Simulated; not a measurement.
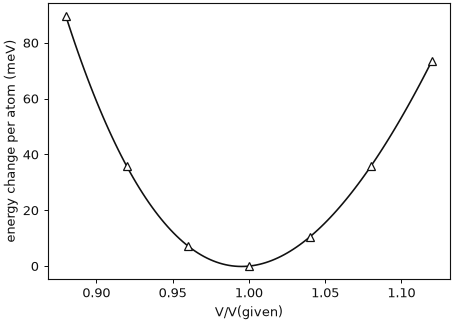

The plot gives the computed energy change per atom against V/V(given).

Method: plane-wave DFT, scalar-relativistic PAW made under PBE with cores redone for the functional, no dispersion; the given relaxed cell is scaled uniformly, energy at zero smearing counts from the unscaled cell, pressure at the given Fermi-Dirac smearing is positive in compression. Level: revPBE, no spin polarisation.

**For which of these solids was it computed?**
A. Pt, P6_3/mmc (No. 194), 16.0 Å³/atom
B. Mg, P6_3/mmc (No. 194), 23.6 Å³/atom
C. Ti, Im-3m (No. 229), 17.7 Å³/atom

C, Ti: energy change per atom from 0.00 meV to 89.65 meV, V0 17.63 Å³/atom, B0 102 GPa. The others give: Mg, energy change per atom from 0.00 meV to 45.83 meV, V0 23.67 Å³/atom, B0 33.8 GPa; Pt, energy change per atom from 0 meV to 213 meV, V0 15.94 Å³/atom, B0 231 GPa.

Time and hardware: 21 timed runs behind this (revPBE equation of state) took 0.94 to 3.6 s of wall time each (median 1.6 s), on 2 threads of AMD EPYC 7R43 (Zen 3) or Arm Neoverse V1 (where recorded). Some hosts were shared, and the program was a development build.
